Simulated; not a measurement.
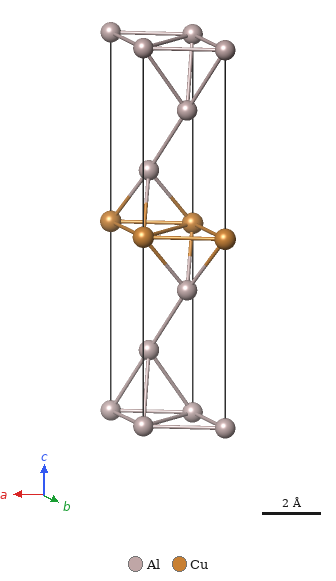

Normal modes of solid Al5Cu (a generated structure), space group P-3m1 (No. 164), at the zone centre. Style: ball-and-stick. Shown: the cell of the calculation, from a free direction.

Level of theory: DFT PBE, scalar-relativistic, plane waves, PAW.

Input file:
```yaml
crystal:
  lattice:
    - [2.8461422726, -2.89e-08, 0.0]
    - [-1.4230711113, 2.4648315253, 0.0]
    - [0.0, 0.0, 13.3654787207]
  atoms:
    - { symbol: Al, position: [0.0, 0.0, 0.0] }
    - { symbol: Al, position: [0.3333333333, 0.6666666667, 0.8249519351] }
    - { symbol: Al, position: [0.6666666667, 0.3333333333, 0.6507888352] }
    - { symbol: Al, position: [0.3333333333, 0.6666666667, 0.3492111648] }
    - { symbol: Al, position: [0.6666666667, 0.3333333333, 0.1750480649] }
    - { symbol: Cu, position: [0.0, 0.0, 0.5] }
basis:
  ecutwfc: 420
kpoints:
  mp_grid: { grid: [18, 18, 4] }
hamiltonian:
  xc: pbe
scf:
  occupations: { method: fermi_dirac, width: 0.15 }
output:
  eigenvalues: true
phonons:
  method: dfpt
  eigenvectors: true
  qmesh: [3, 3, 1]
  temperatures: { t_max: 1000, t_step: 100 }
  qpath:
    path:
      - [[0.0, 0.0, 0.0], [0.5, 0.0, 0.0], [0.33333333, 0.33333333, 0.0], [0.0, 0.0, 0.0], [0.0, 0.0, 0.5], [0.5, 0.0, 0.5], [0.33333333, 0.33333333, 0.5], [0.0, 0.0, 0.5]]
      - [[0.5, 0.0, 0.5], [0.5, 0.0, 0.0]]
      - [[0.33333333, 0.33333333, 0.5], [0.33333333, 0.33333333, 0.0]]
    npoints: 8
```

Run as
```bash
dft run input.yaml --threads 4 --pin off --max-ram 8192MiB --backend cpu --events-out ev --progress --plain --runs-dir out
```

The frequencies depend somewhat on the k-mesh and the smearing.

Give the spectrum at this point.

Answer. The calculation's cell holds 6 atoms, so there are 15 optical modes, in 10 levels. The optical modes span 3E_u + 2E_g + 3A₂u + 2A₁g. No level is unstable.

```tsv
level	symmetry	frequency (cm⁻¹)	activity
1	E_u	76	infrared-active
2	E_g	90	Raman-active
3	E_u	133	infrared-active
4	A₂u	134	infrared-active
5	E_g	140	Raman-active
6	E_u	153	infrared-active
7	A₁g	175	Raman-active
8	A₂u	252	infrared-active
9	A₁g	297	Raman-active
10	A₂u	315	infrared-active
```

In this calculation the crystal has no gap, so free carriers would screen its infrared response.

The displacement patterns (one member of each degenerate set), 6 of the levels:

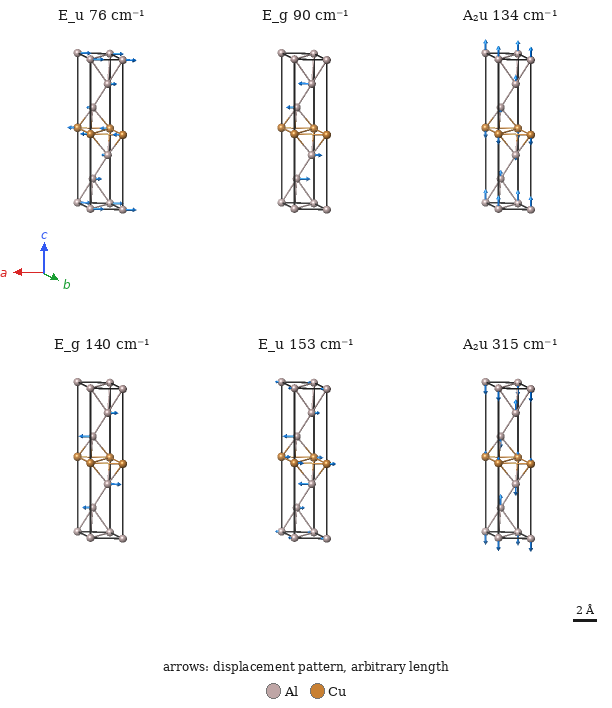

The PBE phonon run behind this needed 12 min (wall time) on 4 threads of Arm Neoverse V2, with a peak memory of 3.9 GiB. The host was shared, and the program was a development build.
